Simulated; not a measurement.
Band-structure calculation of AgI (part 1 of 2)

The run: band-structure calculation of AgI (P6₃mc, 4 atoms in the cell). Method and program: DFT, HSE06, plane waves, PAW, no spin polarisation (unnamed code).

The structure was built on a prototype by a generator. The geometry comes from this level: r2SCAN (a point of a series of strains). Figures and captions count atoms from 1; the log counts them from 0 in places.

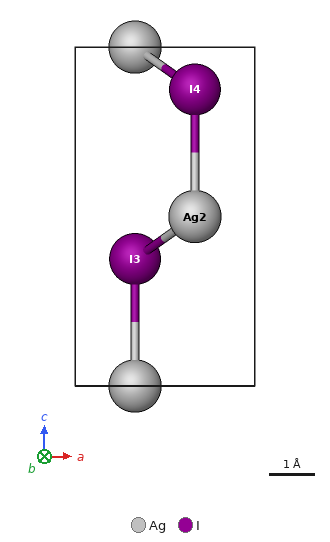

*The structure (ball-and-stick view of the cell of the calculation, along the b axis; atoms are numbered from 1 in the order of the input). An atom can appear more than once, as a periodic image.*

Input
```yaml
crystal:
  lattice:
    - [4.6508717364, 0.0, 0.0]
    - [-2.3254358682, 4.0277730735, 0.0]
    - [0.0, 0.0, 7.5992966317]
  atoms:
    - { symbol: Ag, position: [0.3333333333, 0.6666666667, 4.8555e-06] }
    - { symbol: Ag, position: [0.6666666667, 0.3333333333, 0.5000048555] }
    - { symbol: I, position: [0.3333333333, 0.6666666667, 0.3749951445] }
    - { symbol: I, position: [0.6666666667, 0.3333333333, 0.8749951445] }
kpoints:
  mp_grid: { grid: [6, 6, 2] }
  band_path:
    path:
      - [0.0, 0.0, 0.0]
      - [0.5, 0.0, 0.0]
      - [0.3333333333, 0.3333333333, 0.0]
      - [0.0, 0.0, 0.5]
      - [0.5, 0.0, 0.5]
      - [0.3333333333, 0.3333333333, 0.5]
    npoints: 1
hamiltonian:
  xc: hse06
scf:
  occupations: { method: fixed }
  n_extra_bands: 5
output:
  forces: true
  stress: true
  eigenvalues: true
  write_density: true
  write_potential: true
  elf: true
  volumetric_format: npy
```

Machine: 4 threads of Arm Neoverse V1, 24 GiB of memory available, shared host.

Launch command:
```bash
dft run input.yaml --threads 4 --pin off --max-ram 4608MiB --backend cpu --events-out ev --progress --plain --runs-dir out
```

Log
```
Warning: output.stress: scf.convergence.dr2_threshold = 1e-7 eV (the SCF's general default) is looser than the 4e-10 eV advised for a printed stress (1e-10 eV for each atom of the cell: 4). What an SCF threshold leaves in a stress goes as its square root, and in the free energy as the threshold itself, and one threshold admits the most on a small cell: of the crystals measured, under no hybrid functional and no lock of the moments, on runs that ended without the residual-converged pass, on stresses that held no estimate of that error, the worst erred by over 100 MPa in a component at 1e-7 eV an atom and by under 5 at 1e-10. Set scf.convergence.dr2_threshold to 4e-10 eV or tighter. The threshold is an SCF's pass mark: one that does not reach it within its budget of iterations ends unconverged, or closes short of it on a stop that the run arms, and scf.convergence.dr2_threshold's page says what that costs each kind of run
Warning: output.stress: scf.exx.energy_threshold = 1e-6 eV is looser than the 4e-8 eV advised for a stress under a hybrid functional (1e-8 eV for each atom of the cell: 4). Every SCF of the exchange loop can meet its threshold on dr2 while the loop round them stops early: no threshold on dr2 bounds what that leaves in the stress. Set scf.exx.energy_threshold to 4e-8 eV or tighter. The threshold is the loop's pass mark: a loop that does not reach it within its budget of cycles ends unconverged, and scf.exx.energy_threshold's page has the law
scf.n_extra_bands = 5 over 36 filled bands (N_el = 72.0): the run solves 41 bands
Engine: dft, aarch64-unknown-linux-gnu
Pseudopotentials: kind: paw
Pseudopotential: Ag, paw, valence charge 19, recommended cutoff 420 eV (normal), Ag.paw
Pseudopotential: I, paw, valence charge 17, recommended cutoff 420 eV (normal), I.paw
Functional definition: HSE06
  parameter a = 0.25
  parameter omega = 0.11/bohr
  exchange = pbe_x - a*pbe_x_sr(omega) + a*exact_x_sr(omega)
  correlation = pbe_c
davidson cushion auto → on  (no smearing: the cushion is to keep the highest requested band from converging to the state above it; pin scf.eigensolver.cushion to override)
Crystal: 4 atoms, lattice volume = 142.355 Å³
Basis set: ecut = 420 eV, 2779 PW (Γ), exchange–correlation on 64×64×108 points (8 copies of the dense FFT grid, shifted against one another)
Bands: 41, of which v1, the nominal top of the filled ones, is band 36 counted from 1 (35 counted from 0)
Symmetry: 12 space group operations
Space group: P63mc (ITA 186), of the structure as read, at distance tolerance 5.2e-5 Å
k-points: 14 of 72
Non-local potential: Ag, projectors of the file, l = 0: 3, l = 1: 2, l = 2: 2, l = 3: 1
Non-local potential: I, projectors of the file, l = 0: 2, l = 1: 2, l = 2: 2, l = 3: 2
PAW form: soft (Blöchl's): semilocal exchange-correlation on the pseudo side does not see the compensation charge
PAW frozen core: Ag, regenerated for the run's functional, and the local potential with it (the file was generated under x = pbe(κ = 0.804, μ = 0.2195149727645171), c = pbe(β = 0.06672455060314922))
PAW frozen core: I, regenerated for the run's functional, and the local potential with it (the file was generated under x = pbe(κ = 0.804, μ = 0.2195149727645171), c = pbe(β = 0.06672455060314922))
PAW one-centre angular grid: Ag, 590 points (default); XC on 96 Gauss nodes
PAW one-centre angular grid: I, 590 points (default); XC on 96 Gauss nodes
Initial density: superposition of atomic densities (neutral atoms: chi_scale 0, normalization atom), corrected by the library's trained network
Initial wavefunctions: pseudopotential atomic-orbital guess
Functional: x = pbe(κ = 0.804, μ = 0.2195149727645171), c = pbe(β = 0.06672455060314922), warm-up for x = pbe(κ = 0.804, μ = 0.2195149727645171) + 0.25 (exact − pbe) at short range (hse, ω = 0.20786987370883472 Å⁻¹), c = pbe(β = 0.06672455060314922); HSE06 as pw.x's `hse` composes it (authors' and Libxc's form: `xc: wpbeh`)
SCF iter   1: F=—  HF=-30208.003291 eV  |F-HF|=—  |Δ(HF+E_count)|=         —  Δρ=1.41e-3  dr2=3.58e-3  ethr=1.77e-3  ⟨swp⟩=8.6  Hψ=2483  notcnv=0
preconditioner: auto → none  [insulator: Δε(μ)=1.352 eV  Ē_g=8.575 eV  n_scr=34 (ndim 8)  ℏωp=18.7 eV  f_vac=0.231]
iter 2 solved again at ethr=2.06e-7 eV; its pass at ethr=4.98e-6 eV (dr2=1.48e-4 eV) is discarded
SCF iter   2: F=-30208.003566 eV  HF=-30208.003440 eV  |F-HF|=1.26e-4  |Δ(HF+E_count)|=   1.49e-4  Δρ=3.76e-4  dr2=1.49e-4  ethr=2.06e-7  ⟨swp⟩=3.1  Hψ=3226  notcnv=0  defer=1
SCF 1 stopped early in 2 iterations: F = -30208.003566 eV  dr2 = 1.49e-4
  greatest PAW one-centre occupation: 1.000 electrons in one spin orbital (limit 2), on the Ag atom at site 0 (counted from 0), in its partial waves of l = 0
Initial density: handed on by an earlier stage of this run
Initial wavefunctions: those handed on with the density
Functional: x = pbe(κ = 0.804, μ = 0.2195149727645171) + 0.25 (exact − pbe) at short range (hse, ω = 0.20786987370883472 Å⁻¹), c = pbe(β = 0.06672455060314922); HSE06 as pw.x's `hse` composes it (authors' and Libxc's form: `xc: wpbeh`)
Exchange kernel: α = 0.2500, screened, ω = 0.2079 Å⁻¹, Wigner–Seitz truncation, v(0) = 1040.9834 eV·Å³, q-mesh 6×6×2, nearest image of the exchange supercell L = 15.20 Å, pair-density grid 24×24×36, without the augmentation charges, whose exchange is taken in its separable form by FFT convolution over the k-point mesh (sized by the pseudopotential files, 27×27×54 at the most), smooth part of the exact exchange by density-matrix convolution
Frozen-core exchange: fock
SCF iter   1: F=—  HF=-30224.334516 eV  |F-HF|=—  |Δ(HF+E_count)|=         —  Δρ=7.29e-3  dr2=8.68e-2  ethr=2.07e-6  ⟨swp⟩=6.6  Hψ=2686  notcnv=0
preconditioner: auto → none  [insulator: Δε(μ)=2.529 eV  Ē_g=10.315 eV  n_scr=34 (ndim 8)  ℏωp=18.7 eV  f_vac=0.229]
SCF iter   2: F=—  HF=-30224.313480 eV  |F-HF|=—  |Δ(HF+E_count)|=   2.10e-2  Δρ=3.23e-3  dr2=1.14e-2  ethr=2.07e-6  ⟨swp⟩=4.1  Hψ=2002  notcnv=0
SCF iter   3: F=—  HF=-30224.326982 eV  |F-HF|=—  |Δ(HF+E_count)|=   1.35e-2  Δρ=1.51e-3  dr2=2.68e-3  ethr=2.07e-6  ⟨swp⟩=4.0  Hψ=2005  notcnv=0
SCF iter   4: F=—  HF=-30224.326558 eV  |F-HF|=—  |Δ(HF+E_count)|=   4.24e-4  Δρ=6.65e-4  dr2=4.16e-4  ethr=2.07e-6  ⟨swp⟩=3.0  Hψ=1365  notcnv=0
SCF iter   5: F=—  HF=-30224.327371 eV  |F-HF|=—  |Δ(HF+E_count)|=   8.13e-4  Δρ=3.84e-4  dr2=1.86e-4  ethr=4.83e-7  ⟨swp⟩=3.5  Hψ=1605  notcnv=0
SCF iter   6: F=-30224.327318 eV  HF=-30224.327317 eV  |F-HF|=3.66e-7  |Δ(HF+E_count)|=   5.42e-5  Δρ=3.12e-5  dr2=1.50e-6  ethr=2.53e-7  ⟨swp⟩=3.0  Hψ=1504  notcnv=0
SCF 2 stopped early in 6 iterations: F = -30224.327318 eV  dr2 = 1.50e-6
  Residual-converged pass: ⟨swp⟩=4.0  Hψ=1894  notcnv=0  max |occ|·‖R‖ = 6.5e-6 eV (tolerance 6.7e-6 eV)  dr2=1.55e-6  dr2_onsite=1.93e-7  max |Δocc| = 0.0e0
  greatest PAW one-centre occupation: 1.001 electrons in one spin orbital (limit 2), on the Ag atom at site 1 (counted from 0), in its partial waves of l = 0
hybrid outer 1: dexx = +1.970e-2 eV, tail = 6.70e-5 eV
Exchange kernel: α = 0.2500, screened, ω = 0.2079 Å⁻¹, Wigner–Seitz truncation, v(0) = 1040.9834 eV·Å³, q-mesh 6×6×2, nearest image of the exchange supercell L = 15.20 Å, pair-density grid 24×24×36, without the augmentation charges, whose exchange is taken in its separable form by FFT convolution over the k-point mesh (sized by the pseudopotential files, 27×27×54 at the most), smooth part of the exact exchange by density-matrix convolution
Frozen-core exchange: fock
SCF iter   1: F=—  HF=-30224.327410 eV  |F-HF|=—  |Δ(HF+E_count)|=         —  Δρ=4.47e-5  dr2=2.23e-6  ethr=4.65e-7  ⟨swp⟩=3.1  Hψ=1432  notcnv=0
preconditioner: auto → none  [insulator: Δε(μ)=2.532 eV  Ē_g=10.208 eV  n_scr=34 (ndim 8)  ℏωp=18.7 eV  f_vac=0.237]
SCF iter   2: F=—  HF=-30224.327410 eV  |F-HF|=—  |Δ(HF+E_count)|=   2.51e-7  Δρ=1.51e-5  dr2=2.00e-7  ethr=2.41e-9  ⟨swp⟩=3.9  Hψ=1750  notcnv=0
SCF iter   3: F=—  HF=-30224.327411 eV  |F-HF|=—  |Δ(HF+E_count)|=   4.78e-7  Δρ=2.91e-6  dr2=1.07e-8  ethr=2.00e-10  ⟨swp⟩=4.6  Hψ=1659  notcnv=0
SCF iter   4: F=-30224.327411 eV  HF=-30224.327411 eV  |F-HF|=1.75e-10  |Δ(HF+E_count)|=   1.66e-9  Δρ=4.78e-7  dr2=4.84e-10  ethr=1.03e-11  ⟨swp⟩=3.0  Hψ=1626  notcnv=0
SCF 3 converged in 4 iterations: F = -30224.327411 eV  dr2 = 4.84e-10
  Residual-converged pass: ⟨swp⟩=3.1  Hψ=1594  notcnv=0  max |occ|·‖R‖ = 6.0e-7 eV (tolerance 6.3e-7 eV)  dr2=4.86e-10  dr2_onsite=8.45e-11  max |Δocc| = 0.0e0
```

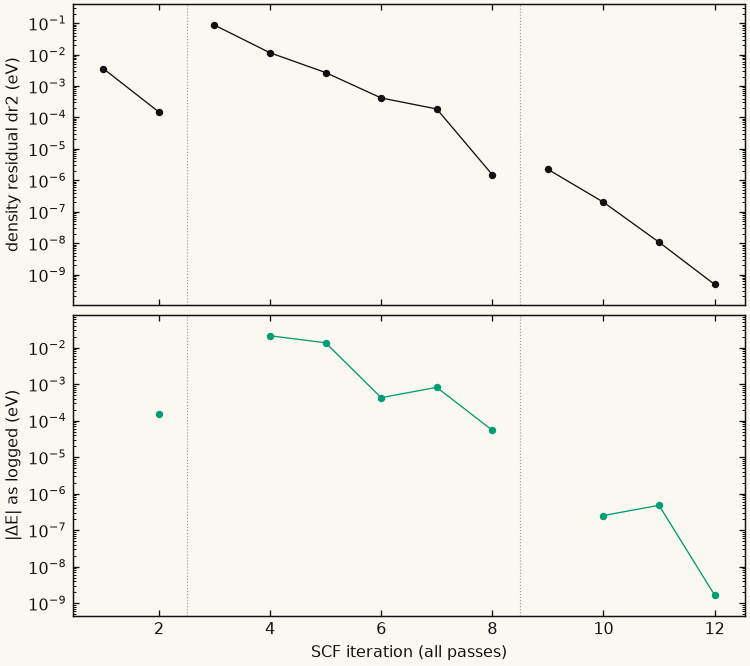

*Convergence of the self-consistent field: density residual dr2 and size of the energy change against the SCF iteration. The run starts with a semilocal functional; after that each stretch between dotted lines is one SCF of the hybrid functional between two exact rebuilds of the exchange operator by the outer loop. Early passes are stopped at a loose threshold.*

The passes take 2, 6 and 4 iterations.

```
hybrid outer 2: dexx = +8.682e-7 eV, tail = 3.86e-8 eV, Δε = 3.23e-3 eV (about 9.37e-5 eV left of the loop's levels), ΔF = 8.54e-4 eV/Å (tail 3.53e-4)
the search or the solves at the SCF's close seem to have found levels that the self-consistency loop had missed (the run counts 1). By its estimate they hold under 1e-12 electrons; where the run keeps them, the occupations were computed again with them
NSCF: frozen V_eff on 6 k-points
hybrid SCF converged: 2 outer / 10 inner (+2 warm-up), last move |dexx| = 8.68e-7 eV, tail = 3.86e-8 eV
Stability not checked: this state was not tested for a lower state beside it, because the functional holds exact exchange (a hybrid, or Hartree-Fock), whose exchange loop this test does not read (fock_operator; see scf.lower_state_search)
Free energy (F): -30224.327411 eV
Frozen-core exchange: fock
Harris-Foulkes:  -30224.327411 eV  (|F-HF|=1.75e-10)
Internal energy: -30224.327411 eV  (E = F + TS)
E sigma→0 (E₀):  -30224.327411 eV
Fermi energy:    5.503161 eV
--- Per-component energies (eV) ---
  E_band       = -1759.022427
  E_kinetic    = 1435.477045
  E_local      = -11224.586189  (includes V_loc(G=0)·N_el)
  E_nonlocal   = -13.406386
  E_hartree    = 5309.456387
  E_xc         = -498.881547
  E_vxc        = -574.212970  (∫ρ·V_xc dr)
  E_exx        = -260.865470  (= α·E_x^exact, valence–valence)
  E_paw        = -17323.697387  (= ΣΔE_a)
  E_vpaw       = -1479.479115  (= ΣTr[D̂ρ^β])
  E_aug_tail   = 0.000580  (compensation charges beyond the density's cutoff)
  E_ewald      = -7645.951709
  E_core_change = -1.872733  (= ΣΔE_core)
  E_smearing   = -0.000000  (= −TS)
  E_closure    = -0.000001  (closes the sum)
  Σ components = -30224.327411   (vs F -30224.327411, Δ=0.00e0)
--- Forces (eV/Å), atoms counted from 1 ---
  atom   1  Ag     0.00000000    -0.00000000    -0.00057184
  atom   2  Ag     0.00000000     0.00000000    -0.00057184
  atom   3  I      0.00000000    -0.00000000     0.00052450
  atom   4  I      0.00000000     0.00000000     0.00052450
  max |Σ_I F_I| component: 9.47e-5 eV/Å
--- Stress (GPa, compression-positive) ---
        0.493476       0.000000      -0.000000
        0.000000       0.493476       0.000000
        0.000000       0.000000       0.496025
  P = ⅓ Tr σ = 0.4943 GPa (4.943 kbar)
--- Band table (eV; the first three rows and the last of 14) ---
  k-point 0: bands = ["-89.3225", "-89.3225", "-51.5369", "-51.5369", "-51.5368", "-51.5368", "-51.5365", "-51.5361", "-41.4134", "-41.4132", "-41.4129", "-41.4129", "-41.4128", "-41.4128", "-41.4089", "-41.4089", "-41.4088", "-41.4088", "-7.9595", "-7.6608", "0.9190", "0.9216", "0.9216", "1.0690", "1.0690", "1.5293", "1.8708", "1.8708", "1.9506", "1.9506", "2.0505", "4.7919", "4.7919", "5.4428", "5.5032", "5.5032", "8.0344", "9.3412", "12.5063", "12.5063", "12.6691"]
  k-point 1: bands = ["-89.3225", "-89.3225", "-51.5369", "-51.5369", "-51.5369", "-51.5369", "-51.5363", "-51.5363", "-41.4134", "-41.4134", "-41.4128", "-41.4128", "-41.4128", "-41.4128", "-41.4089", "-41.4089", "-41.4089", "-41.4089", "-7.8133", "-7.8133", "0.9729", "0.9729", "0.9856", "0.9856", "0.9856", "0.9856", "1.9173", "1.9173", "1.9173", "1.9173", "3.7358", "3.7358", "5.1396", "5.1396", "5.1396", "5.1396", "9.3302", "9.3302", "12.2942", "12.2942", "12.7981"]
```

The HSE06 single point behind this (4 atoms in its input) took 96 s (wall time) on 4 threads of Arm Neoverse V1. The machine was shared, and the unnamed code was a development build.
